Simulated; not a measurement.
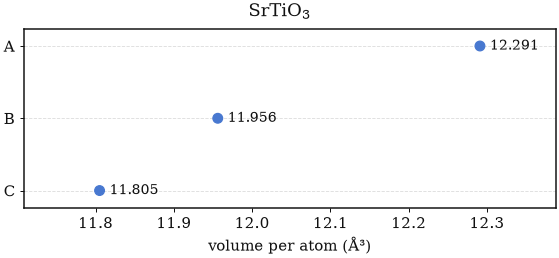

Plotted: volume per atom by functional for SrTiO₃. The labels are replaced by letters. In alphabetical order the cases are: PBE; PBEsol; r2SCAN.

How it was computed, with an electronic-structure code: relaxed lattice of one prototype by several density functionals, zero stress, symmetry kept, spin-unpolarised plane waves.

prototype tetragonal perovskite A host; atoms in cell 5; periodic directions 3.

**Which letter stands for which functional?**

A: PBE (12.3 Å³); B: r2SCAN (12.0 Å³); C: PBEsol (11.8 Å³).

Timing: 3 timed runs behind this (inputs of 5 atoms) took 25 to 36 s of wall time each, on 2 threads of AMD EPYC 7R13 (Zen 3). The machines were shared, so the times are rough. The program was a development build.
